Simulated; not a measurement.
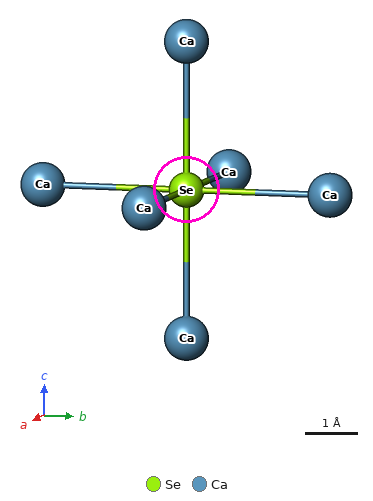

Perfect CaSe. Style: ball-and-stick. Shown: the atoms within 3.8 Å of one point, slightly off an axis.

All numbers below come from an electronic-structure code, DFT, PBEsol, PAW, plane waves. (plane-wave cutoff 420 eV; k-point mesh 1 × 1 × 1; mesh shifted by (0.25, 0.25, 0.25); no spin polarisation) Fermi-Dirac smearing of 0.01 eV. A uniform background neutralises the charged cell. The axes drawn are those of the host's conventional cell.

A selenium atom is taken out (a vacancy) at the ringed place, in charge state +2. The supercell has 64 sites, and the atoms are relaxed at the host's cell.

### Predict the relaxed surroundings of the defect.

Around the empty Se site the host had 6 Ca at 2.93 Å; after relaxation the nearest atoms are 6 Ca at 3.13 Å. Of the host's atoms, a calcium atom moves furthest from its site, by 0.19 Å.

The relaxed defect, seen from the same direction:

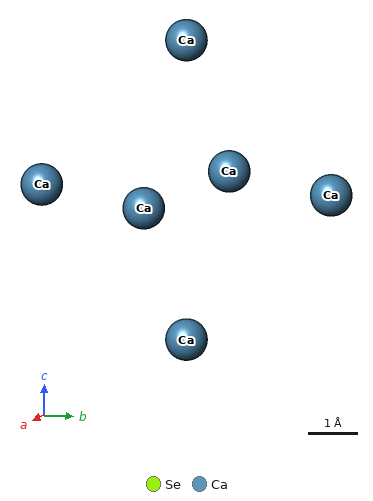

Limits of the set-up: the cell is charged, on a uniform background, and energies carry no finite-size correction.

Timing: the PBEsol relaxation behind this (63 atoms in its input) took 7.9 s on one NVIDIA GB300 GPU, with 8 threads of Arm Neoverse V2. The command was `dft run in.yaml --threads 8 --pin off --max-ram 118750MiB --runs-dir r --events-out ev --progress --plain --backend cuda --devices 0,`. The machine was shared, and the program was a development build.
